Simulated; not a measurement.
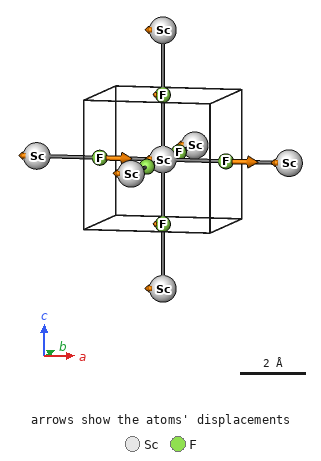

One vibrational mode of crystalline ScF3 (a generated structure) at the zone centre. Displacements are drawn as orange arrows; their common scale and sign are arbitrary. Style: ball-and-stick. Shown: the cell of the calculation, slightly off an axis.

Method: DFT PBE, scalar-relativistic, plane waves, PAW.

The input:
```yaml
crystal:
  lattice:
    - [4.0631767754, 0.0, 0.0]
    - [0.0, 4.0631767754, 0.0]
    - [0.0, 0.0, 4.0631767754]
  atoms:
    - { symbol: Sc, position: [0.5, 0.5, 0.5] }
    - { symbol: F, position: [0.0, 0.5, 0.5] }
    - { symbol: F, position: [0.5, 0.0, 0.5] }
    - { symbol: F, position: [0.5, 0.5, 0.0] }
basis:
  ecutwfc: 420
kpoints:
  mp_grid: { grid: [6, 6, 6] }
hamiltonian:
  xc: pbe
scf:
  occupations: { method: fixed }
output:
  eigenvalues: true
phonons:
  method: dfpt
  dielectric: true
  rigid_motions: translations
  eigenvectors: true
  qmesh: [2, 2, 2]
  temperatures: { t_max: 1000, t_step: 100 }
  qpath:
    path:
      - [[0.0, 0.0, 0.0], [0.0, 0.5, 0.0], [0.5, 0.5, 0.0], [0.0, 0.0, 0.0], [0.5, 0.5, 0.5], [0.0, 0.5, 0.0]]
      - [[0.5, 0.5, 0.5], [0.5, 0.5, 0.0]]
    npoints: 8
```

Run as
```bash
dft run input.yaml --threads 1 --pin off --max-ram 2560MiB --backend cpu --events-out ev --progress --plain --runs-dir out
```

Frequencies are those without the non-analytic (LO–TO) term.

Question: Give the symmetry, activity and frequency of this mode.

Answer: This is the T₁u mode (triply degenerate; one member of the set is drawn) at 12.6 THz, the highest optical level, infrared-active by symmetry. All motion is along a; of the bonds it mainly stretches F–Sc, some lengthening while others shorten; the kinetic energy is shared as F 84 %, Sc 16 %. Its infrared intensity is 39 (D/Å)²/amu for the set.

The PBE phonon run behind this took 3.6 min (wall time) on one thread of Arm Neoverse V1, with a peak memory of 0.7 GiB. The host was shared with other jobs. The program was a development build.
